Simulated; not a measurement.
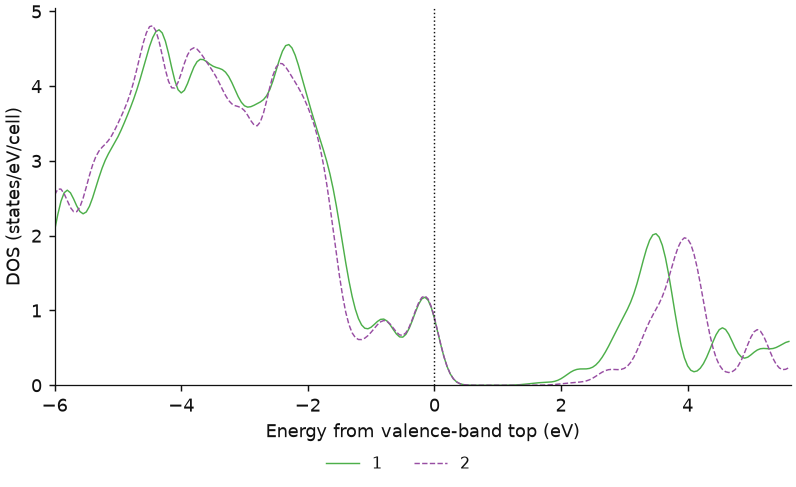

Densities of states of two runs on AlAgO2, space group R-3m (No. 166), 4 atoms in the cell, each from its own valence-band top, built from the levels of each run's k mesh with Gaussians 0.4 eV wide, which blur the band edges.

Input of the base run:

```
crystal:
  lattice:
    - [1.524636, 2.640746, 0.0]
    - [-1.524636, 2.640746, 0.0]
    - [0.0, -1.760497, 5.855696]
  atoms:
    - { symbol: Ag, position: [0.0, 0.0, 0.0] }
    - { symbol: O, position: [0.11, 0.11, 0.33] }
    - { symbol: O, position: [0.89, 0.89, 0.67] }
    - { symbol: Al, position: [0.5, 0.5, 0.5] }
  symmetry: { tolerance: 0.0003 }
kpoints:
  mp_grid: { grid: [7, 7, 7], shift: [0, 0, 0] }
magnetization:
  spin_polarized: false
scf:
  occupations: { method: methfessel_paxton, width: 0.0111 }
hamiltonian:
  pseudopotentials: { kind: paw }
  xc: r2scan
basis:
  ecutwfc: 500
output:
  forces: true
  stress: true
  eigenvalues: true
  write_density: true
  write_potential: true
  elf: true
  volumetric_format: npy
```

Run as:
```bash
dft run input.yaml --threads 1 --pin off --max-ram 2560MiB --backend cpu --events-out ev --progress --plain --runs-dir out
```

The second run changes scf.eigensolver.kind from the default to davidson, hamiltonian.xc from r2scan to pbesol and basis.xc_grid from the default to 4.

**Which curve is the changed run?**

Curve 1. The base run has a gap of 2.07 eV on its mesh; the changed run has a gap of 1.56 eV on its mesh.

On the base run: The structure was built from a prototype or by substitution, so it need not be a known phase. The atoms aren't at rest in this cell (largest force 3.9 eV/Å), so the relaxed material can differ.

Run times: of two timed runs behind this (inputs of 4 atoms), the shorter took 3.2 s of wall time and the longer 4.9 s, on one thread of Intel Xeon 6975P-C (Granite Rapids). The hosts were shared, and the program was a development build.
